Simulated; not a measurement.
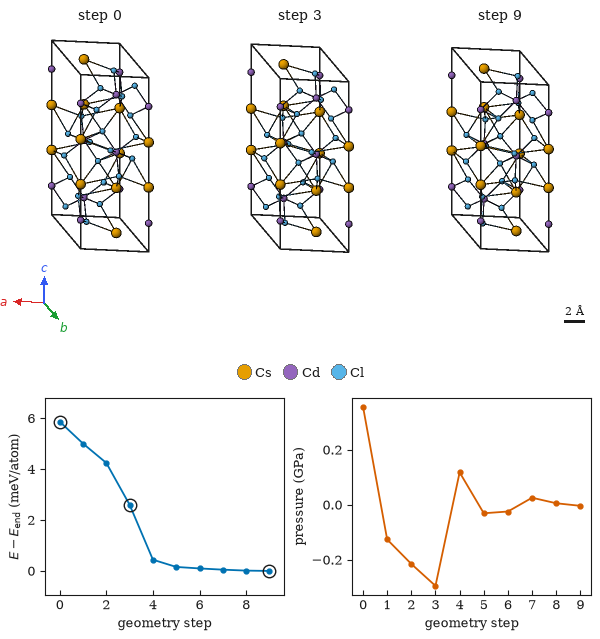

Frames of a relaxation of a crystal of CsCdCl3 (built on the NaNbO3-148 type type), marked on the history of the run. A ball-and-stick model of the conventional cell (3 times the calculation's cell), seen from a free direction. Lengths and directions refer to the drawn axes.

Method: DFT, r2SCAN+rVV10, plane waves, PAW.

Input file:
```yaml
crystal:
  lattice:
    - [3.5502932503, 2.049762762, 7.2632016602]
    - [-3.5502932503, 2.049762762, 7.2632016602]
    - [0.0, -4.0995255294, 7.2632016587]
  atoms:
    - { symbol: Cs, position: [0.6292493212, 0.6292493212, 0.6292493212] }
    - { symbol: Cs, position: [0.3707506788, 0.3707506788, 0.3707506788] }
    - { symbol: Cd, position: [0.835063736, 0.835063736, 0.835063736] }
    - { symbol: Cd, position: [0.164936264, 0.164936264, 0.164936264] }
    - { symbol: Cl, position: [-0.013986874, 0.8632609111, 0.4295915277] }
    - { symbol: Cl, position: [0.8632609111, 0.4295915277, -0.013986874] }
    - { symbol: Cl, position: [0.4295915277, -0.013986874, 0.8632609111] }
    - { symbol: Cl, position: [1.013986874, 0.1367390889, 0.5704084723] }
    - { symbol: Cl, position: [0.1367390889, 0.5704084723, 1.013986874] }
    - { symbol: Cl, position: [0.5704084723, 1.013986874, 0.1367390889] }
kpoints:
  mp_grid: { grid: [4, 4, 4] }
hamiltonian:
  xc: r2scan
  dispersion: rvv10
scf:
  occupations: { method: fermi_dirac, width: 0.03 }
relax:
  f_tol: 0.01
  cell: {}
  max_steps: 120
```

Command:
```bash
dft run input.yaml --threads 4 --pin off --max-ram 4608MiB --backend cpu --events-out ev --progress --plain --runs-dir out
```

**Describe the path.**

The run was cut off at its time limit before it had confirmed the relaxation, so the last structure need not be the relaxed one. After 9 geometry steps the energy has fallen by 5.9 meV per atom. The largest force component goes from 0.093 to 0.0031 eV/Å. Pressure: 0.36 GPa at the start and 0.00 GPa at the end. The largest moves relative to the cell, 0.43 Å, are those of Cl5, Cl6, Cl7, Cl8, Cl9 and Cl10. Cl7 goes in a general direction near −a. Largest moves by element: Cl 0.43 Å, Cs 0.28 Å, Cd 0.02 Å. Cell: a = b 7.101 → 7.088 Å (−0.2 %), c 21.790 → 20.874 Å (−4.2 %). Volume −4.5 %. Near-neighbour distances that change, for instance: Cs1–Cl10 4.166 → 3.651 Å, Cs1–Cl10 (another image) 3.341 → 3.592 Å, Cs1–Cl5 3.518 → 3.508 Å, Cd3–Cl10 2.633 → 2.643 Å. Bond angles that change, for instance: Cl5–Cd3–Cl9 115.8° → 133.3°, Cl5–Cd3–Cl10 151.6° → 135.7°, Cs1–Cl10–Cs1 141.9° → 156.3°. The space group stays R-3 (No. 148). From step 0 to 3: Cs atoms move most (0.17 Å), volume −0.7 %, energy −3.3 meV per atom. From step 3 to 9: Cl atoms move most (0.28 Å), volume −3.9 %, energy −2.6 meV per atom.

```
step  E − E(0), meV/atom  largest force component, eV/Å  pressure, GPa  volume, Å³/atom
   0                0.00                         0.0926           0.36           31.714
   1               -0.86                         0.0554          -0.13           31.851
   2               -1.62                         0.0335          -0.21           31.903
   3               -3.27                         0.0435          -0.29           31.505
   4               -5.43                         0.0156           0.12           30.382
   5               -5.71                         0.0149          -0.03           30.440
   6               -5.77                         0.0269          -0.02           30.232
   7               -5.82                         0.0239           0.03           30.290
   8               -5.85                         0.0023           0.01           30.296
   9               -5.87                         0.0031           0.00           30.274
```

The r2SCAN+rVV10 relaxation behind this (10 atoms in its input) was stopped at its time limit after 7.6 min of wall time on 4 threads of Intel Xeon at 2.5 GHz (Skylake/Cascade Lake), with a peak memory of 2.6 GiB. The host was shared with other jobs. The program was a development build.
